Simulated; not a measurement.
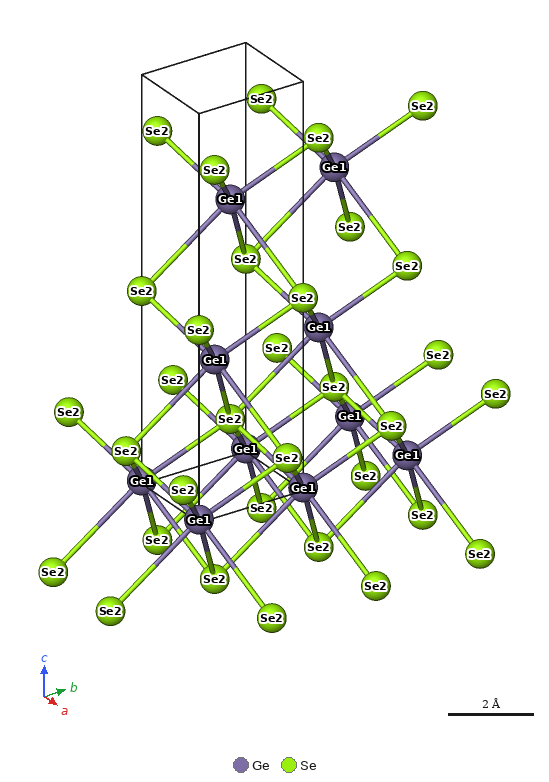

Figure 1. The input geometry (ball-and-stick view of the cell 3 times as large as that of the calculation, set on its symmetry axes, repeated 1 × 2 × 1, seen slightly off an axis; bonded neighbours outside the cell are drawn too; atoms are numbered from 1 in the order of the input). Near neighbours in the crystal (not all of them lie inside the picture): Ge has 6 Se at 2.59 to 3.02 Å; Se has 6 Ge at 2.59 to 3.02 Å.

## Single-point calculation, with input and output: GeSe

System: GeSe (R3m, 2 atoms in the cell).
Method: DFT, PBE, dispersion d3bj, plane waves, PAW, no spin polarisation.

The structure was built on a prototype by a generator; it need not be a known phase. Figures and captions count atoms from 1; the log counts them from 0 in places.

### What the program printed
```
Engine: dft, x86_64-unknown-linux-gnu
Pseudopotentials: kind: paw
Pseudopotential: Ge, paw, valence charge 14, recommended cutoff 420 eV (normal), Ge.paw
Pseudopotential: Se, paw, valence charge 16, recommended cutoff 420 eV (normal), Se.paw
Functional definition: PBE
  parameter kappa = 0.804
  parameter beta = 0.06672455060314922
  exchange = pbe_x(kappa = kappa, mu = beta*pi^2/3)
  correlation = pbe_c(beta = beta)
Crystal: 2 atoms, lattice volume = 43.278 Å³
Basis set: ecut = 420 eV, 863 PW (Γ), exchange–correlation on 54×54×54 points (8 copies of the dense FFT grid, shifted against one another)
Bands: 19, of which v1, the nominal top of the filled ones, is band 15 counted from 1 (14 counted from 0)
Symmetry: 6 space group operations
Space group: R3m (ITA 160), of the structure as read, at distance tolerance 3.5e-5 Å
k-points: 32 of 216 (time reversal used)
Non-local potential: Ge, projectors of the file, l = 0: 2, l = 1: 2, l = 2: 3, l = 3: 1
Non-local potential: Se, projectors of the file, l = 0: 2, l = 1: 2, l = 2: 3, l = 3: 1
PAW form: soft (Blöchl's): semilocal exchange-correlation on the pseudo side does not see the compensation charge
PAW one-centre angular grid: Ge, 590 points (default); XC on 64 Gauss nodes
PAW one-centre angular grid: Se, 590 points (default); XC on 64 Gauss nodes
Initial density: superposition of atomic densities (neutral atoms: chi_scale 0, normalization atom), corrected by the library's trained network
Initial wavefunctions: pseudopotential atomic-orbital guess
Functional: x = pbe(κ = 0.804, μ = 0.2195149727645171), c = pbe(β = 0.06672455060314922)
SCF iter   1: F=—  HF=-9765.183506 eV  |F-HF|=—  |Δ(HF+E_count)|=         —  Δρ=1.09e-3  dr2=3.96e-4  ethr=1.77e-3  ⟨swp⟩=5.2  Hψ=2780  notcnv=0
preconditioner: auto → none  [insulator: Δε(μ)=0.444 eV  Ē_g=19.744 eV  σ=0.100 eV  W_gap=1.00  n_scr=14 (ndim 8)  ℏωp=25.2 eV  f_vac=0.008  D(μ)=0.00/eV (n_scr^D=0)  ε∞_Penn≈2.6]
SCF iter   2: F=—  HF=-9765.183260 eV  |F-HF|=—  |Δ(HF+E_count)|=   2.46e-4  Δρ=6.23e-4  dr2=1.20e-4  ethr=1.32e-6  ⟨swp⟩=2.1  Hψ=1328  notcnv=0
SCF iter   3: F=—  HF=-9765.183300 eV  |F-HF|=—  |Δ(HF+E_count)|=   4.03e-5  Δρ=2.35e-4  dr2=1.82e-5  ethr=4.00e-7  ⟨swp⟩=2.0  Hψ=928  notcnv=0
SCF iter   4: F=—  HF=-9765.183318 eV  |F-HF|=—  |Δ(HF+E_count)|=   1.76e-5  Δρ=6.37e-5  dr2=1.52e-6  ethr=6.05e-8  ⟨swp⟩=2.0  Hψ=768  notcnv=0
SCF iter   5: F=—  HF=-9765.183318 eV  |F-HF|=—  |Δ(HF+E_count)|=   2.30e-7  Δρ=2.31e-5  dr2=1.48e-7  ethr=5.05e-9  ⟨swp⟩=2.0  Hψ=1088  notcnv=0
SCF iter   6: F=-9765.183317 eV  HF=-9765.183317 eV  |F-HF|=4.29e-9  |Δ(HF+E_count)|=   8.44e-8  Δρ=3.33e-6  dr2=3.55e-9  ethr=3.33e-10  ⟨swp⟩=5.0  Hψ=2764  notcnv=0
SCF 1 converged in 6 iterations: F = -9765.183317 eV  dr2 = 3.55e-9
  greatest PAW one-centre occupation: 1.000 electrons in one spin orbital (limit 2), on the Se atom at site 1 (counted from 0), in its partial waves of l = 2
```

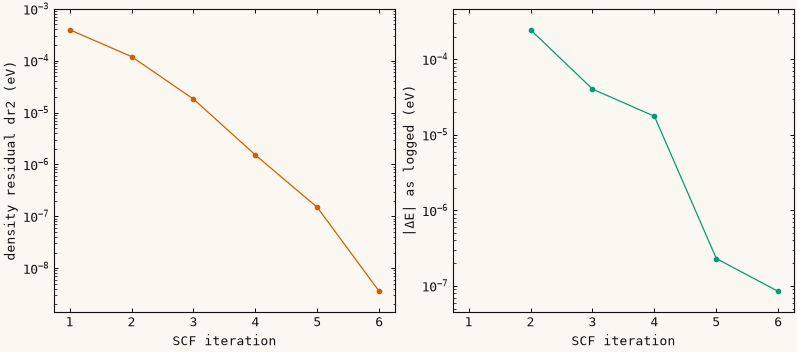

Figure 2. Convergence of the self-consistent field: density residual dr2 and size of the energy change against the SCF iteration. The residual falls at every step.

```
SCF converged after 6 iterations
Free energy (F): -9765.183317 eV
Harris-Foulkes:  -9765.183317 eV  (|F-HF|=4.29e-9)
Internal energy: -9765.183307 eV  (E = F + TS)
E sigma→0 (E₀):  -9765.183312 eV
Entropy (-TS):   -0.000011 eV (-0.005 meV/atom)
Fermi energy:    10.121429 eV
--- Per-component energies (eV) ---
  E_band       = -495.588066
  E_kinetic    = 229.132026
  E_local      = -4545.329999  (includes V_loc(G=0)·N_el)
  E_nonlocal   = -181.325223
  E_hartree    = 2124.910510
  E_xc         = -180.362837
  E_vxc        = -163.339428  (∫ρ·V_xc dr)
  E_paw        = -3926.040282  (= ΣΔE_a)
  E_vpaw       = -84.548520  (= ΣTr[D̂ρ^β])
  E_aug_tail   = -0.000287  (compensation charges beyond the density's cutoff)
  E_ewald      = -3285.454576
  E_disp       = -0.712639  (pairwise vdW)
  E_smearing   = -0.000011  (= −TS)
  E_closure    = 0.000000  (closes the sum)
  Σ components = -9765.183317   (vs F -9765.183317, Δ=0.00e0)
--- Forces (eV/Å), atoms counted from 1 ---
  atom   1  Ge     0.00000000    -0.00000000    -0.39919100
  atom   2  Se    -0.00000000     0.00000000     0.39920246
  max |Σ_I F_I| component: 1.15e-5 eV/Å
--- Stress (GPa, compression-positive) ---
        3.346813       0.000000       0.000000
        0.000000       3.346813      -0.000000
        0.000000      -0.000000       2.963418
  P = ⅓ Tr σ = 3.2190 GPa (32.190 kbar)
--- Band table (eV; the first three rows and the last of 32) ---
  k-point 0: bands = ["-38.2362", "-38.2362", "-38.2223", "-38.2223", "-38.2166", "-14.9576", "-14.9576", "-14.9426", "-14.9426", "-14.9386", "-5.2770", "4.7799", "7.5638", "7.5667", "7.5667", "12.9851", "13.8786", "13.8786", "16.6453"]
  k-point 1: bands = ["-38.2362", "-38.2361", "-38.2223", "-38.2223", "-38.2165", "-14.9587", "-14.9562", "-14.9429", "-14.9428", "-14.9371", "-4.9897", "3.4555", "7.4109", "7.4699", "8.4486", "12.4702", "13.1522", "13.1643", "15.9859"]
  k-point 2: bands = ["-38.2362", "-38.2358", "-38.2224", "-38.2223", "-38.2163", "-14.9611", "-14.9541", "-14.9433", "-14.9429", "-14.9341", "-4.2464", "1.4248", "7.3196", "7.3884", "9.2922", "11.2398", "11.7085", "11.9596", "17.2739"]
  k-point 31: bands = ["-38.2362", "-38.2362", "-38.2221", "-38.2221", "-38.2164", "-14.9604", "-14.9604", "-14.9385", "-14.9385", "-14.9374", "-4.0680", "0.6963", "7.7031", "7.7031", "9.4894", "11.1725", "11.1725", "11.4757", "18.7135"]
```

The run was set up as follows.

### The input
```yaml
crystal:
  lattice:
    - [1.935, 1.11717277, 3.33666667]
    - [-1.935, 1.11717277, 3.33666667]
    - [0.0, -2.23434554, 3.33666667]
  atoms:
    - { symbol: Ge, position: [0.00777681, 0.00777681, 0.00777681] }
    - { symbol: Se, position: [0.47122319, 0.47122319, 0.47122319] }
basis:
  ecutwfc: 420
kpoints:
  mp_grid: { grid: [6, 6, 6] }
hamiltonian:
  xc: pbe
  dispersion: d3bj
scf:
  occupations: { method: gaussian, width: 0.1 }
output:
  forces: true
  stress: true
  eigenvalues: true
```

Command:
```bash
dft run input.yaml --threads 1 --pin off --max-ram 2560MiB --backend cpu --events-out ev --progress --plain --runs-dir out
```

### Key numbers

```tsv
quantity	value
outcome	converged
space group (tolerance 0.01 Å)	R3m (160)
electrons treated	30
free energy	−9765.1833 eV
Fermi energy	10.121 eV
gap on the k-point mesh	0.45 eV
pressure	3.22 GPa
largest force (length of the vector)	0.399 eV/Å
hardware	1 thread of AMD EPYC (Zen 3), 189 GiB of memory available, shared host
wall time	5.1 s
peak memory	0.35 GiB
```

### Notes

These settings are looser than, or depart from, a standard set-up, so the numbers are not reference values for this system. The k-point mesh is coarse (a preliminary or cheap run), so energies and forces are approximate.
